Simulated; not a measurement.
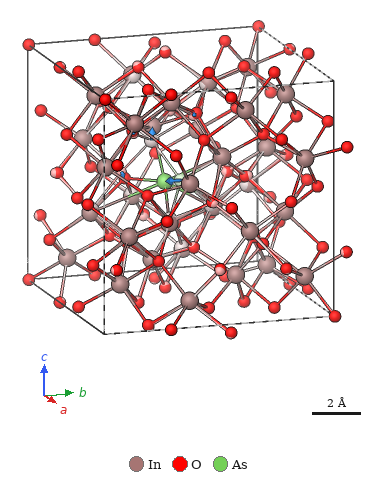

This is a relaxation of a defect cell of composition In₃₂O₄₇As. The starting structure is drawn faded, the final one solid; blue arrows show the displacements, at their true length.

A ball-and-stick model of the cell of the calculation (origin shifted), seen slightly off an axis.

These are results of an electronic-structure code, DFT, PBEsol, PAW, plane waves, not measurements. Set-up: plane-wave cutoff 420 eV; k-point mesh 1 × 1 × 1; mesh shifted by (0.25, 0.25, 0.25); collinear spin; atoms relaxed in a fixed cell; force threshold 0.03 eV/Å; at most 80 steps.

Question: Atoms of which element are displaced furthest, and by how much?

Answer: Arsenic: up to 0.84 Å, against 0.62 Å for indium.

Question: Describe the change and its energy.

Answer: Over 12 geometry steps the energy falls by 4.499 eV per cell of the calculation. The largest force component goes from 6.3 to 0.015 eV/Å. The largest move is that of the As atom, 0.84 Å along [−3 −2 −1]. Largest moves by element: As 0.84 Å, In 0.62 Å, O 0.30 Å. The cell doesn't change. Near-neighbour distances that change, for instance: As–O 2.909 → 1.911 Å, As–In 2.287 → 3.199 Å, As–In 3.972 → 3.291 Å, In–O 2.149 → 2.771 Å. Bond angles that change, for instance: O–In–As 163.4° → 121.5°, O–In–O 113.9° → 141.0°, O–In–O 139.1° → 164.9°. The program noted that the starting moments weren't kept. The run may lie on a higher electronic state than the lowest, so the end point isn't shown to be the ground-state structure.

Time and hardware: the PBEsol relaxation behind this (80 atoms in its input) took 16 s of wall time on one NVIDIA GB200 GPU, with 8 threads of Arm Neoverse V2. Command: `dft run in.yaml --threads 8 --pin off --max-ram 118750MiB --runs-dir r --events-out ev --progress --plain --backend cuda --devices 0, --max-vram 170GiB`. The host was shared with other jobs. The program was a development build.
